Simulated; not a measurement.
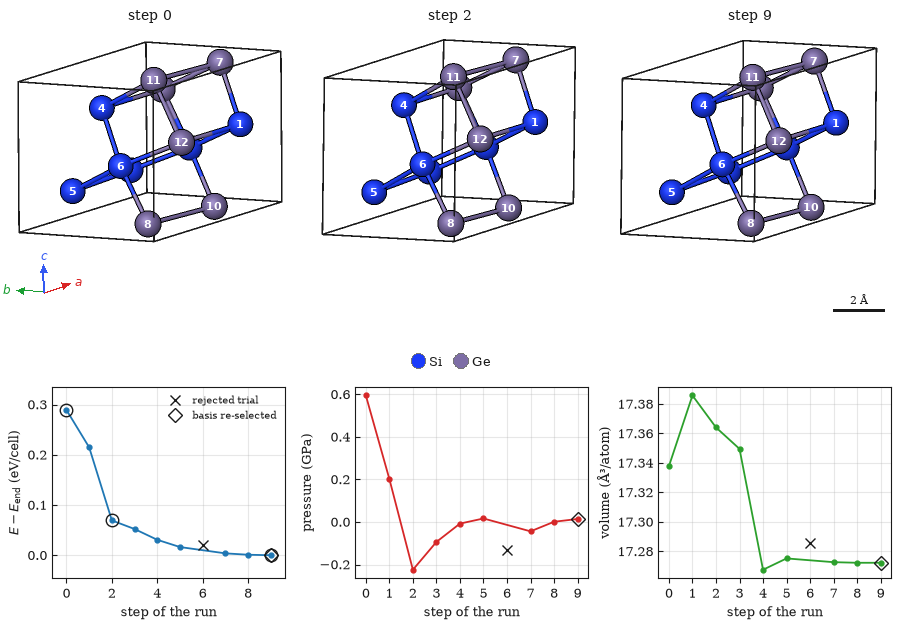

Frames of a relaxation of solid SiGe (a generated structure, set up in P1) (coarse preliminary run), marked on the history of the run. A ball-and-stick model of the cell of the calculation, reduced to other axes, seen from a free direction. Lengths and directions refer to the drawn axes.

Case: elements placed on the fcc lattice with like neighbours, relaxed further on a centred mesh.

Computed with DFT PBE, scalar-relativistic, plane waves, PAW. Settings: plane-wave cutoff 420 eV; k-point mesh 4 × 4 × 3; occupations gaussian; smearing width 0.1 eV; no spin polarisation; cell and atoms relaxed; force threshold 0.04 eV/Å; at most 25 steps.

Q: What happens along the run?

A: The largest move relative to the cell is that of a Ge atom, 0.15 Å roughly along [3 0 −1]. By element the largest moves are Ge 0.15 Å, Si 0.11 Å. The drawn cell changes as follows: a 6.014 → 5.673 Å (−5.7 %), b 6.023 → 6.069 Å (+0.8 %), c 6.757 → 7.035 Å (+4.1 %), α 99.6° → 102.2°, β 90.4° → 89.9°, γ 119.9° → 118.2°; the volume changes by −0.4 %. Among the contacts that change: Ge–Ge 3.183 → 2.850 Å, Si–Si 3.360 → 3.032 Å, Ge–Si 3.277 → 3.006 Å, Ge–Ge 3.154 → 2.906 Å. Among the angles between lasting bonds that change: Si–Ge–Ge 107.8° → 121.5°, Ge–Ge–Ge 111.6° → 121.6°, Si–Ge–Si 75.7° → 66.7°. The space group stays P1 (No. 1). After 7 accepted moves (9 points after the start) the energy has fallen by 0.289 eV per cell of the calculation. Largest force component: 0.17 eV/Å at the start, 0.019 eV/Å at the end. The pressure goes from 0.59 to 0.01 GPa. The line search rejected the trial step at point 6 of the run, counted from 0. At 1 point the geometry stayed and the basis and grid were re-selected for the new cell (energy shift of 1.0 meV per cell of the calculation at most each time). From step 0 to 2: a Ge atom moves most (0.09 Å), volume +0.2 %, energy −0.220 eV per cell of the calculation. From step 2 to 9: a Ge atom moves most (0.12 Å), volume −0.5 %, energy −69.3 meV per cell of the calculation.

```csv
step,"E − E(0), meV/atom","largest force component, eV/Å","pressure, GPa","volume, Å³/atom",note
0,0.00,0.1732,0.59,17.338,
1,-6.20,0.1015,0.20,17.386,
2,-18.32,0.1989,-0.22,17.364,
3,-19.75,0.1366,-0.09,17.350,
4,-21.54,0.1628,-0.01,17.268,
5,-22.74,0.0952,0.02,17.275,
6,-22.33,0.1589,-0.13,17.285,rejected
7,-23.79,0.0373,-0.04,17.273,
8,-24.02,0.0190,0.00,17.272,
9,-24.10,0.0190,0.01,17.272,"same geometry, new basis"
```

Run time: the PBE cell relaxation behind this (12 atoms in its input) took 2 min of wall time on 4 threads of Arm Neoverse V1, with a peak memory of 0.84 GiB. Command: `dft run input.yaml --threads 4 --pin off --max-ram 9216MiB --backend cpu --events-out ev --progress --plain --runs-dir out`. The host was shared, and the program was a development build.
